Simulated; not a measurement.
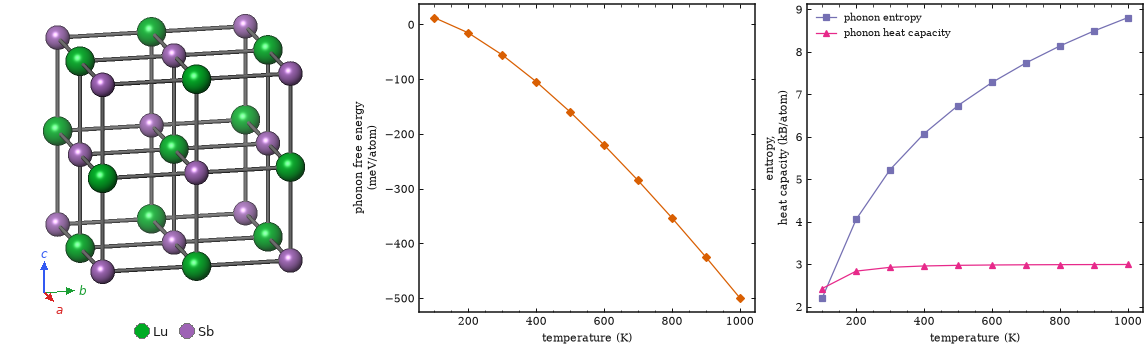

The picture above shows the phonon free energy, phonon entropy and phonon heat capacity against temperature for LuSb, space group Fm-3m (No. 225) (cell built by us, not taken from a database). The conventional cell is drawn beside the plot.

Starting cell:
```cif
data_structure
_symmetry_space_group_name_H-M 'P 1'
_symmetry_Int_Tables_number 1
_cell_length_a 4.2379
_cell_length_b 4.2379
_cell_length_c 4.2379
_cell_angle_alpha 60.000
_cell_angle_beta 60.000
_cell_angle_gamma 60.000
_cell_volume 53.82
loop_
_atom_site_label
_atom_site_type_symbol
_atom_site_fract_x
_atom_site_fract_y
_atom_site_fract_z
_atom_site_occupancy
Lu1 Lu 0.50000 0.50000 0.50000 1
Sb1 Sb 0.00000 0.00000 0.00000 1
```

How it was computed, with an electronic-structure code: plane-wave density functional theory, PAW datasets, Gaussian smearing 0.15 eV: harmonic lattice thermodynamics at fixed volume from displacements in the supercell given; kB is Boltzmann's constant. Level: PBEsol, no spin polarisation.

| setting | value |
| --- | --- |
| PAW set | soft_2 |
| wave cutoff | 420 eV |
| k mesh of unit cell | 10×10×10 |
| supercell | (2, 2, 2) |

How does the phonon free energy vary with temperature?

Answer. It falls from 12 meV/atom at temperature 100 K to −500 meV/atom at 1000 K.

How does the phonon entropy vary with temperature?

Answer. It rises from 2.206 kB/atom at temperature 100 K to 8.804 kB/atom at 1000 K.

Caveats: a metal or a gap under 0.1 eV, low and unstable modes depend on mesh and smearing.

The computed values:

```tsv
temperature (K)	phonon free energy (meV/atom)	phonon entropy (kB/atom)	phonon heat capacity (kB/atom)
100	12	2.206	2.427
200	-15	4.056	2.837
300	-56	5.227	2.926
400	-104	6.073	2.958
500	-160	6.735	2.973
600	-220	7.278	2.981
700	-285	7.738	2.986
800	-353	8.137	2.989
900	-425	8.489	2.991
1000	-500	8.804	2.993
```

The PBEsol phonon run behind this needed 3.1 min (wall time) on 4 threads of Arm Neoverse V1, with a peak memory of 2.5 GiB. Launch command: `dft run input.yaml --threads 4 --pin off --max-ram 8192MiB --backend cpu --events-out ev --progress --plain --runs-dir out`. The host was shared, and the program was a development build.
